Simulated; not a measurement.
System: In4SbAs3.

```yaml
crystal:
  lattice:
    - [6.30234, 0.00000, 0.00000]
    - [0.00000, 6.30234, 0.00000]
    - [0.00000, 0.00000, 6.30234]
  atoms:
    - { symbol: In, position: [0.74211, 0.74211, 0.25789] }
    - { symbol: In, position: [0.74211, 0.25789, 0.74211] }
    - { symbol: In, position: [0.25789, 0.74211, 0.74211] }
    - { symbol: In, position: [0.25789, 0.25789, 0.25789] }
    - { symbol: Sb, position: [0.00000, 0.00000, 0.00000] }
    - { symbol: As, position: [0.00000, 0.50000, 0.50000] }
    - { symbol: As, position: [0.50000, 0.00000, 0.50000] }
    - { symbol: As, position: [0.50000, 0.50000, 0.00000] }
```

Space group P-43m; a structure generated by program, which may or may not match a known phase.

Theory: DFT PBE, scalar-relativistic, plane waves, PAW.

> What will maps of the valence pseudo-density and electron localisation function show?

In–As (2.70 Å): ρ is about 0.37 e/Å³ halfway; the ELF peaks at about 0.75 between the atoms.
In–Sb (2.82 Å): ρ is about 0.36 e/Å³ halfway; the ELF peaks at about 0.65 between the atoms.

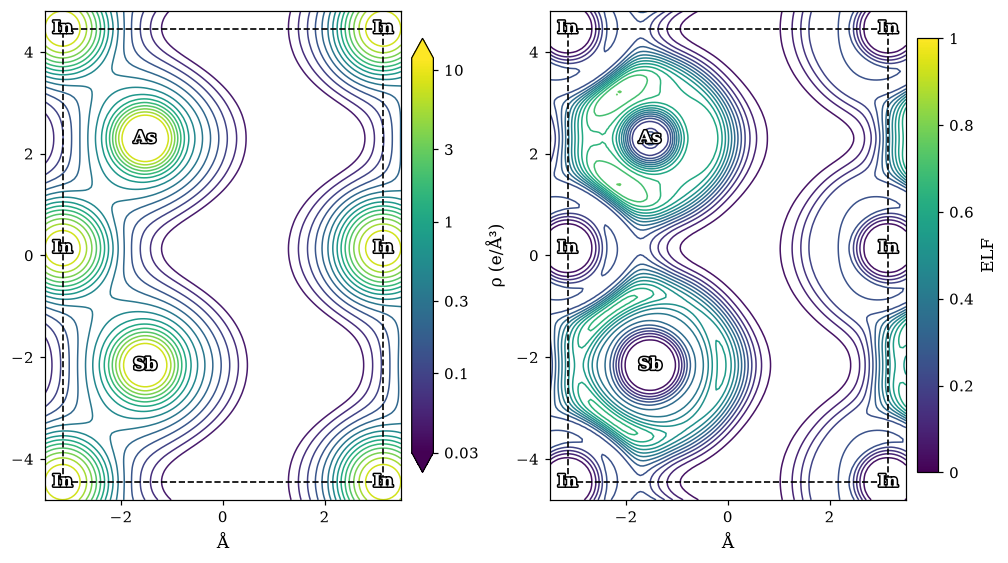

Computed valence pseudo-density and electron localisation function on the (011) plane of the conventional cell, in this order. 

The density is the valence pseudo-density of a PAW calculation; it isn't the true density close to the nuclei.

Cost: the PBE cell relaxation behind this (8 atoms in its input) took 2.7 min of wall time on one thread of Intel Xeon at 2.7 GHz, with a peak memory of 0.65 GiB. Launch command: `dft run input.yaml --threads 1 --pin off --max-ram 2560MiB --backend cpu --events-out ev --progress --plain --runs-dir out`. The host was shared with other jobs. The program was a development build.
